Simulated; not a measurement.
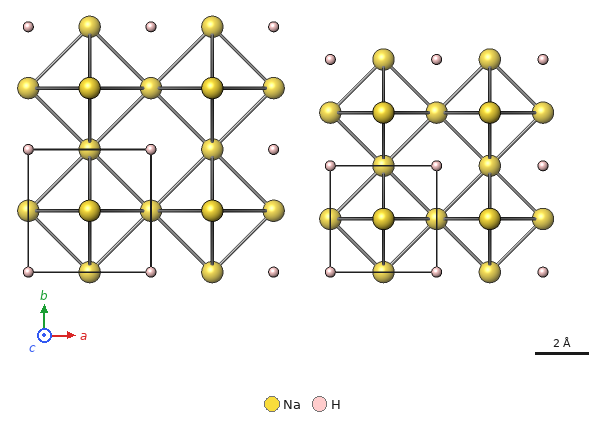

Two geometries of crystalline Na₃H (built on the Cu3Au (L1_2)_221 type) (coarse preliminary run), drawn at one scale. One is the start of a relaxation, the other its converged end. The picture is a ball-and-stick view of the cell of the calculation, repeated 2 × 2 × 1 with one cell outlined, seen along the c axis.

Theory: DFT PBE, scalar-relativistic, plane waves, PAW. Settings: plane-wave cutoff 420 eV; k-point mesh 4 × 4 × 4; occupations gaussian; smearing width 0.1 eV; no spin polarisation; cell and atoms relaxed; force threshold 0.04 eV/Å; at most 70 steps.

Which of the two is the end point?

The left one is the relaxed one. Case: Cu3Au (L1_2) type (Pm-3m, No. 221). No atom moves by more than 0.005 Å relative to the cell. The volume changes by +53.6 %, with a = b = c 4.055 → 4.678 Å (+15.4 %). Some distances before and after: Na–Na 2.867 → 3.308 Å. The space group stays Pm-3m (No. 221). After 4 accepted moves (6 points after the start) the energy has fallen by 224 meV per atom. All forces vanish by symmetry, so only the cell relaxes. The pressure goes from 10.58 to 0.35 GPa. The SCF was repeated twice at an unchanged geometry on a basis and grid sized afresh for the cell, which shifted the energy by 11.3 meV per atom at most. The run took 11 s on 1 thread of Arm Neoverse N1, on a shared host, peak memory 0.3 GiB.

Limits of the set-up: the k-point mesh may be coarse for a cell with partly filled bands.
